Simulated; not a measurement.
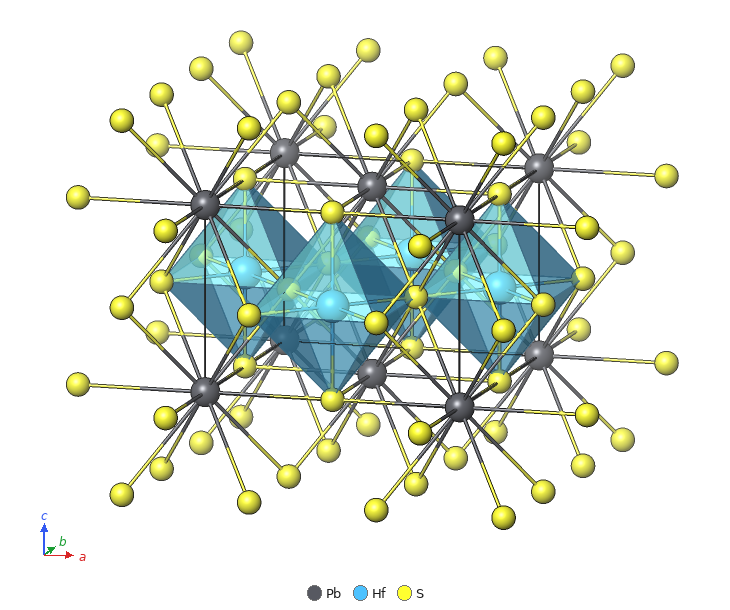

We look at a polyhedral model of the crystal slightly off an axis. One conventional unit cell is framed, with atoms on its boundary repeated. A few atoms beyond the faces are included.

HfPbS₃, space group Cmmm (No. 65), a = 6.894 Å, b = 7.104 Å, c = 4.949 Å, α = 90.00°, β = 90.00°, γ = 90.00°. Origin of the cell: a structure type filled with these elements by a generator (whether the compound takes this form wasn't checked). The cell was then strained or its atoms displaced on purpose. The program was used for an electronic-structure calculation on it.

This one geometry was computed with an electronic-structure code (DFT, plane waves, PAW) at three levels of theory: r2SCAN, HSE06 and PBE. It was relaxed with r2SCAN and then strained.

How does the band gap change with the level of theory?

PBE: a gap of 0.61 eV, indirect; r2SCAN: a gap of 0.90 eV, indirect; HSE06: a gap of 1.28 eV, indirect.

Collect the results in a table.

| level | cutoff (eV) | k-mesh of the run's cell | gap (eV) | pressure (GPa) |
| --- | --- | --- | --- | --- |
| r2SCAN | 500 | 6×6×6 | 0.90 | 0.0 |
| HSE06 | 420 | 4×4×4 | 1.28 | 0.0 |
| PBE | 420 | 6×6×6 | 0.61 | 1.0 |

Gaps are taken on the k-mesh, the band path or extra points of each run.

Wall times with 5 atoms in the input: PBE single point, 7.8 s; r2SCAN single point, 25 s; HSE06 single point, 3.4 min. They ran on 2 threads (processor not recorded). The times give a sense of scale, and aren't a controlled comparison. The program was a development build.
